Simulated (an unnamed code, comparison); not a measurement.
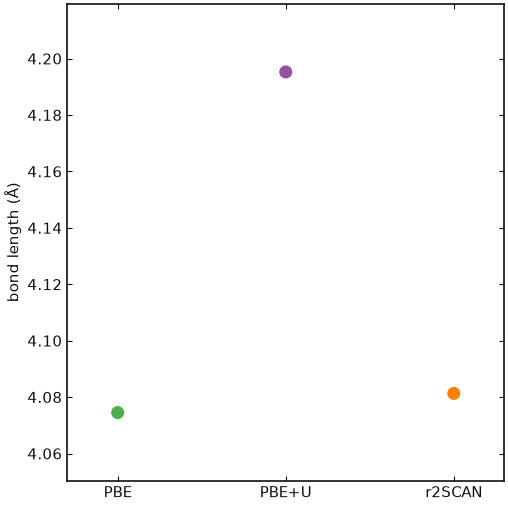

The plot gives the distance Eu–Eu of EuTe₂ (CuAl2-type tetragonal), space group I4/mcm (No. 140) by several levels of theory; the measured value is left out.

Method: density functional and related methods for the ideal system with static nuclei, beside a published experiment (unnamed code).

| setting | value |
| --- | --- |
| measurement temperature | 150 K |

The measurement: single-crystal XRD; Te self-flux grown crystal.

Settings: PBE: 420 eV, k mesh 6×6×6, own relaxed cell; PBE+U: 420 eV, k mesh 6×6×6, own relaxed cell; r2SCAN: 500 eV, k mesh 6×6×6, own relaxed cell.

Levels marked +U use U_eff: Eu 6 eV.

Where does the measured value lie?

The measured value is 4.09 Å. Nearest: r2SCAN. From nearest to farthest: r2SCAN 4.081 (−0.2 %); PBE 4.075 (−0.4 %); PBE+U 4.195 (+2.6 %) (values in Å). The measurement lies within the span of the levels.

Note: about the measurement: equals c/2 from the refined cell; about the measurement and the calculation: same nearest Eu–Eu distance, equal to c/2 in both.

Notes kept with the whole set of runs made for this paper; some concern runs or levels that aren't shown here:
- the PBE run may lie on a higher electronic state than the lowest, so its differences and fits are less sure
- the r2SCAN run may lie on a higher electronic state than the lowest, so its differences and fits are less sure
- Formation energies are given only at levels for which runs of the elements are at hand.
- Runs in an order other than the parallel one start from the cell relaxed with parallel moments.
- Several PBE runs start on purpose from the saved state of the run before and warn of a different spin seed; their moments stay within 0.005 μB of the ground state's.
- Several PBE+U runs start on purpose from the saved state of the run before and warn of a different spin seed; their moments stay within 0.005 μB of the ground state's.
- Several r2SCAN runs start on purpose from the saved state of the run before and warn of a different spin seed; their moments stay within 0.005 μB of the ground state's.
- The PBE+SOC run 'level: DFT PBE, spin-orbit coupling, plane waves, PAW, moments along [0, 0, 1]' ended as timeout.
- Under +U the open shells can settle in a state that is not the lowest; the run searched for lower states on a coarse mesh only.
- Under PBE the reported kind of order, in which the properties are taken, lies 0.8 meV/atom above the lowest one computed (ferromagnetic).
- Under r2SCAN the reported kind of order, in which the properties are taken, lies 0.1 meV/atom above the lowest one computed (ferromagnetic).

Wall-clock times with 12 atoms in the input, where recorded: PBE+U cell relaxation, 73 s on 8 threads of Intel Xeon Platinum 8488C (Sapphire Rapids); r2SCAN cell relaxation, 2 min on 8 threads of Intel Xeon 6975P-C (Granite Rapids); PBE cell relaxation, 3.5 min on 4 threads of Arm Neoverse V1. Launch command of the longest: `dft run input.yaml --threads 4 --pin off --max-ram 10240MiB --backend cpu --events-out ev --progress --plain --runs-dir out`. This isn't a like-for-like benchmark. The hosts were shared, and the unnamed code was a development build.
